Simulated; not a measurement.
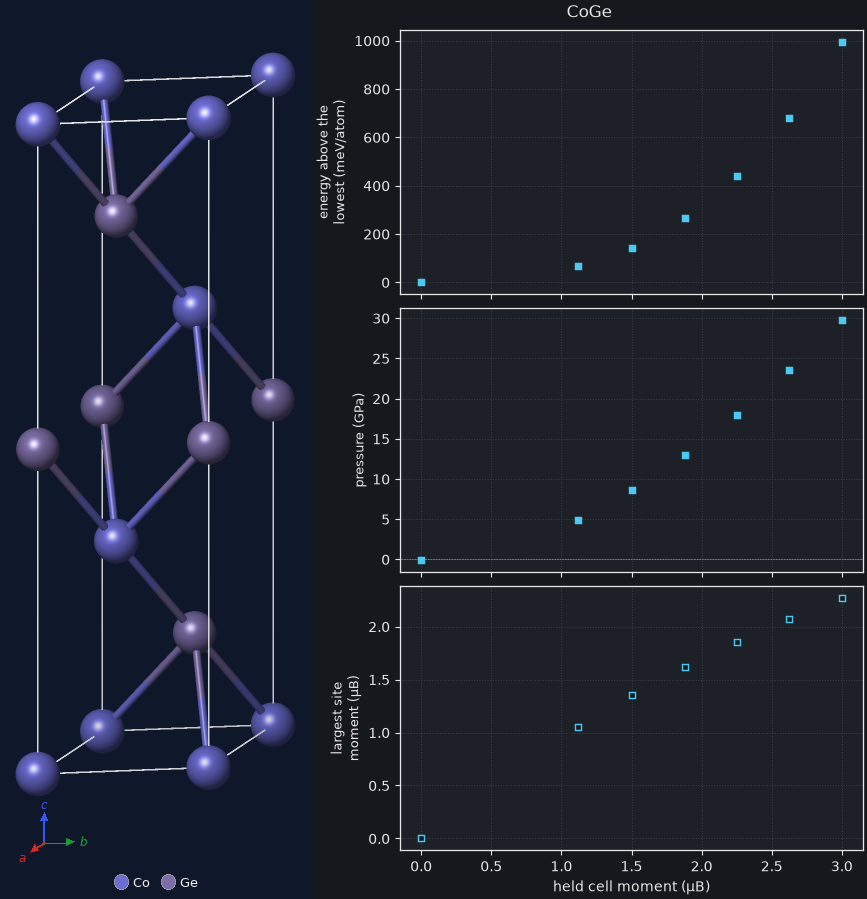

Plotted: energy above the lowest, pressure and largest site moment against held cell moment for CoGe, space group R-3m (No. 166) (cell built by us, not taken from a database). The conventional cell is drawn beside the plot.

Cell as given: a = 3.978 Å, b = 3.978 Å, c = 3.978 Å, α = 41.08°, β = 41.08°, γ = 41.08°; 2 atoms.

Computed with an electronic-structure code: fixed-spin-moment curve at fixed atoms: the total collinear moment of the cell is held, energies count from the lowest point of the curve, pressure is positive in compression; plane-wave DFT of a periodic cell. Level: PBEsol, collinear spin.

- cell charge: 0 e
- exact exchange fraction: 0
- potentials: PAW default
- wave cutoff: 420 eV
- k mesh: 18x18x18
- k shift: none
- occupation rule: Gaussian
- occupation width: 0.1 eV

The points at held cell moment 0.38 μB and 0.75 μB are left out of the plot. What values does the calculation give there?

| held cell moment (μB) | energy above the lowest (meV/atom) | pressure (GPa) | largest site moment (μB) |
| --- | --- | --- | --- |
| 0.38 | 2 | 0.5 | 0.394 |
| 0.75 | 24 | 2.1 | 0.735 |

Limits of the calculation: one run started without moments.

Time and hardware: 9 timed runs behind this (PBEsol single point; inputs of 2 atoms) needed 13 to 28 s of wall time each (median 24 s), on one thread of Intel Xeon 6975P-C (Granite Rapids). Launch command: `dft run input.yaml --threads 1 --pin off --max-ram 2560MiB --backend cpu --events-out ev --progress --plain --runs-dir out`. The hosts were shared, and the program was a development build.
